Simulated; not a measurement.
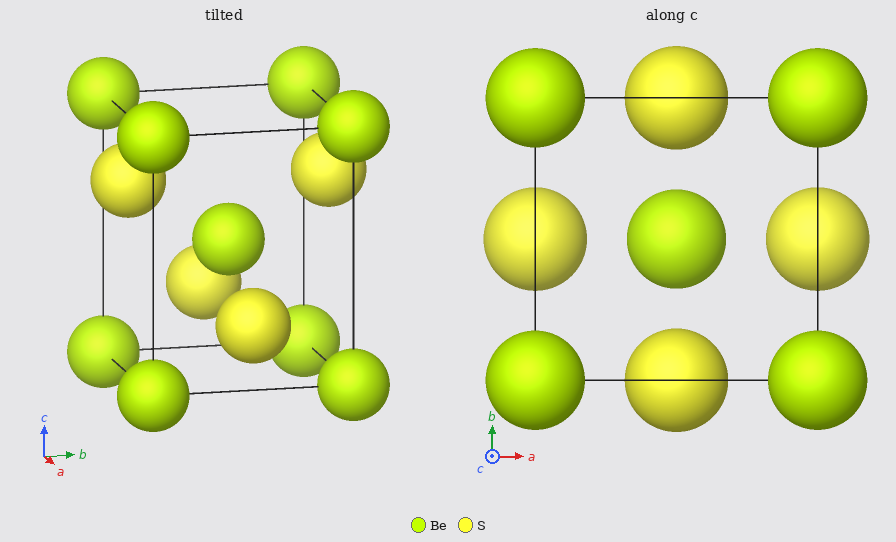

Structure drawing (spheres-only), viewed slightly off an axis and along the c axis. One conventional unit cell is framed, with atoms on its boundary repeated.

BeS, space group I-4m2 (No. 119), a = 3.628 Å, b = 3.628 Å, c = 4.655 Å, α = 90.00°, β = 90.00°, γ = 90.00°. The model was built from a structure type filled with these elements by a generator (whether the compound takes this form wasn't checked). The cell was then strained or its atoms displaced on purpose. It was the input of a calculation with the program.

This one geometry was computed with an electronic-structure code (DFT, plane waves, PAW) at three levels of theory: HSE06, r2SCAN and PBE. It was relaxed with r2SCAN and then strained.

Q: How does the band gap change with the level of theory?

A: PBE: a gap of 2.59 eV, indirect; r2SCAN: a gap of 3.02 eV, indirect; HSE06: a gap of 3.52 eV, indirect.

Q: Collect the results in a table.

A:
| level | cutoff (eV) | k-mesh of the run's cell | gap (eV) | pressure (GPa) |
| --- | --- | --- | --- | --- |
| HSE06 | 420 | 6×6×6 | 3.52 | -6.1 |
| r2SCAN | 500 | 10×10×10 | 3.02 | -5.3 |
| PBE | 420 | 10×10×10 | 2.59 | -4.7 |

Gaps are taken on the k-mesh, the band path or extra points of each run.

Wall times with 2 atoms in the input: PBE single point, 1 s; r2SCAN single point, 2.2 s; HSE06 single point, 15 s. They ran on 4 threads (processor not recorded). Each time covers all that its run computed. The program was a development build.
